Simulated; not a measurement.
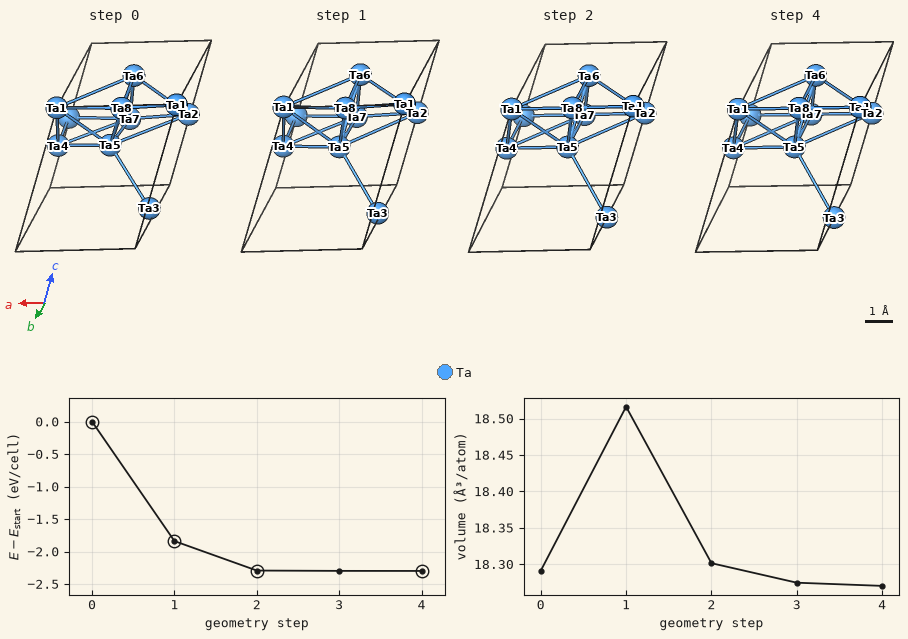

Frames of a relaxation of solid Ta (a generated structure, set up in P1) (coarse preliminary run), marked on the history of the run. Style: ball-and-stick. Shown: the cell of the calculation, reduced to other axes, from a free direction. Lengths and directions refer to the drawn axes.

All numbers below come from an electronic-structure code, DFT PBE, scalar-relativistic, plane waves, PAW.

Input
```yaml
crystal:
  lattice:
    - [-3.4451837585, 3.321119257, 3.3398554914]
    - [3.3315101369, -3.3357772907, 3.2408399035]
    - [3.3985313405, 3.2891248726, -3.3545135251]
  atoms:
    - { symbol: Ta, position: [0.0039668968, 0.0268180404, 0.0179831126] }
    - { symbol: Ta, position: [1.0061686055, 0.9619651544, 0.4990971584] }
    - { symbol: Ta, position: [0.0461781624, 0.5539746045, 0.9913324402] }
    - { symbol: Ta, position: [-0.0284697701, 0.5185691434, 0.4792472614] }
    - { symbol: Ta, position: [0.5257586407, 0.0042281836, 0.0098935941] }
    - { symbol: Ta, position: [0.4971306562, -0.0085013978, 0.506935442] }
    - { symbol: Ta, position: [0.4903197898, 0.4501854056, 0.0040518294] }
    - { symbol: Ta, position: [0.4589470186, 0.4927608658, 0.491459162] }
basis:
  ecutwfc: 420
kpoints:
  mp_grid: { grid: [6, 6, 6] }
hamiltonian:
  xc: pbe
scf:
  occupations: { method: gaussian, width: 0.2 }
  lower_state_search: "off"
output:
  forces: true
  stress: true
  eigenvalues: true
relax:
  adjacent_minimum: "off"
  f_tol: 0.025
  max_steps: 60
  cell: { stress_tol: 0.25 }
```

Run as
```bash
dft run input.yaml --threads 1 --pin off --max-ram 2560MiB --backend cpu --events-out ev --progress --plain --runs-dir out
```

What happens along the run?

Answer. The run was cut off at its time limit before it had confirmed the relaxation, so the last structure need not be the relaxed one. Ta3 moves most relative to the cell: 0.37 Å roughly along [−1 0 −1]. The volume changes by −0.1 %, with a 5.650 → 5.747 Å (+1.7 %), b 5.721 → 5.747 Å (+0.5 %), c 5.798 → 5.748 Å (−0.9 %), α 108.5° → 109.5°, β 109.8° → 109.5°, γ 108.9° → 109.5°. Near-neighbour distances that change, for instance: Ta2–Ta4 2.434 → 2.874 Å, Ta2–Ta4 (another image) 3.296 → 2.874 Å, Ta4–Ta7 3.693 → 3.318 Å, Ta4–Ta7 (another image) 2.948 → 3.318 Å. The space group (tolerance 0.01 Å) goes from P1 (No. 1) to Im-3m (No. 229). After 4 geometry steps the energy has fallen by 2.299 eV per cell of the calculation. Largest force component: 3.1 eV/Å at the start, 0.00046 eV/Å at the end. Pressure: 5.71 GPa at the start and −0.01 GPa at the end. From step 0 to 1: Ta3 moves most (0.20 Å), volume +1.2 %, energy −1.839 eV per cell of the calculation. From step 1 to 2: Ta3 moves most (0.17 Å), volume −1.2 %, energy −0.454 eV per cell of the calculation. From step 2 to 4: volume −0.2 %, energy −6.0 meV per cell of the calculation.

```
step  E − E(0), meV/atom  largest force component, eV/Å  pressure, GPa  volume, Å³/atom
   0                0.00                         3.1303           5.71           18.291
   1             -229.89                         1.3792          -1.14           18.516
   2             -286.58                         0.0632          -0.29           18.301
   3             -287.21                         0.0040          -0.05           18.275
   4             -287.33                         0.0005          -0.01           18.270
```

Timing: the PBE cell relaxation behind this (8 atoms in its input) was stopped at its time limit after 9.8 min of wall time on one thread of Arm Neoverse V2, with a peak memory of 0.88 GiB. The host was shared, so the time is rough. The program was a development build.
